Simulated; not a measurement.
**Mg4Se: density, localisation and related maps**

The calculation's input:

```
crystal:
  lattice:
    - [3.2475896892, -5.666230977, 0.0]
    - [3.2475896892, 5.666230977, 0.0]
    - [0.0, 0.0, 6.3664128729]
  atoms:
    - { symbol: Mg, position: [0.482315137, 0.2157145503, 0.8268336782] }
    - { symbol: Mg, position: [0.517684863, 0.7842854497, 0.8268336782] }
    - { symbol: Mg, position: [0.982315137, 0.7157145503, 0.6731663218] }
    - { symbol: Mg, position: [0.7842854497, 0.517684863, 0.1731663218] }
    - { symbol: Mg, position: [0.7157145503, 0.982315137, 0.3268336782] }
    - { symbol: Mg, position: [0.2157145503, 0.482315137, 0.1731663218] }
    - { symbol: Mg, position: [0.2842854497, 0.017684863, 0.3268336782] }
    - { symbol: Mg, position: [0.017684863, 0.2842854497, 0.6731663218] }
    - { symbol: Se, position: [0.0, 0.0, 0.0] }
    - { symbol: Se, position: [0.5, 0.5, 0.5] }
basis:
  ecutwfc: 420
kpoints:
  mp_grid: { grid: [6, 6, 6] }
hamiltonian:
  xc: pbe
scf:
  occupations: { method: gaussian, width: 0.1 }
output:
  forces: true
  stress: true
  eigenvalues: true
  write_density: true
  write_potential: true
  elf: true
  volumetric_format: npy
relax:
  adjacent_minimum: "off"
  f_tol: 0.01
  max_steps: 80
  cell: { stress_tol: 0.05 }
```

Launched as:

```sh
dft run input.yaml --threads 1 --pin off --max-ram 2560MiB --backend cpu --events-out ev --progress --plain --runs-dir out
```

Below, planes, directions and counts refer to the conventional cell (a = 6.53 Å, b = 11.69 Å, c = 6.27 Å, α = 90.00°, β = 90.00°, γ = 90.00°).

The fields are those of the relaxed geometry.

Space group Ccce; a cell that goes back to a database of computed crystals (as listed there, or changed since), not necessarily the ambient phase; a generated structure, not necessarily the stable one.

All numbers below come from DFT PBE, scalar-relativistic, plane waves, PAW.

Core electrons are frozen (PAW), and the valence fields are smoothed inside the atomic spheres.

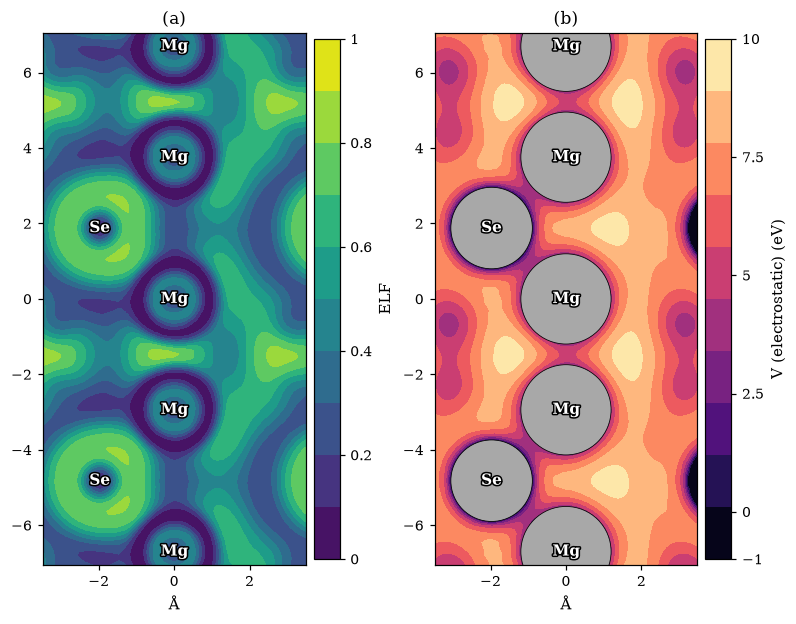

Figure 1. (a) ELF; (b) electrostatic potential energy of an electron on the (110) plane of the conventional cell. Grey discs cover the atomic cores in the potential map.

Question: What do the fields say about this system?

Answer: Atoms in the plane: Mg and Se. Mg–Se (2.72 Å): the ELF is about 0.70 at the midpoint. Outside the cores the potential energy rises away from the atoms and is highest about 2.1 Å from the nearest atoms; its zero is arbitrary.

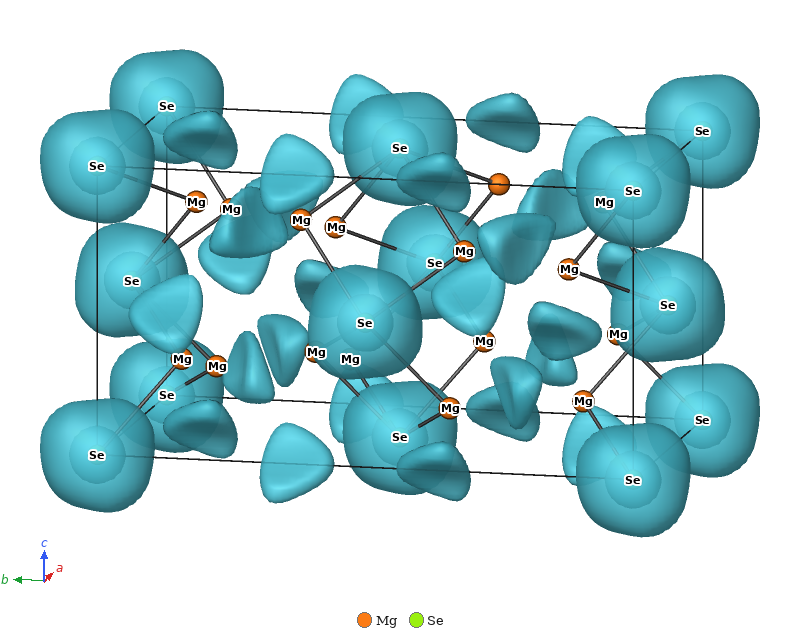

Figure 2. Isosurface of the electron localisation function at 0.7 (cyan), seen at an oblique angle. Core shells and regions of very low density are left out. Sticks mark near contacts.

Question: Where are the electrons localised?

Answer: The surface consists of four regions wrapped around Se (the valence shell of each) and 16 pockets between the atoms, centred on no nucleus (multi-centre or interstitial), counted in one cell of 20 atoms. Any copies at cell faces, edges or corners count once.


 Mg–Se (3.06 Å): the ELF is about 0.45 at the midpoint.

Question: Metal or insulator at this level of theory?

Answer: It is gapless in this calculation (a metal or semimetal).

The PBE cell relaxation behind this (10 atoms in its input) needed 3.2 min (wall time) on one thread of Intel Xeon Platinum 8488C (Sapphire Rapids), with a peak memory of 0.87 GiB. The host was shared with other jobs. The program was a development build.
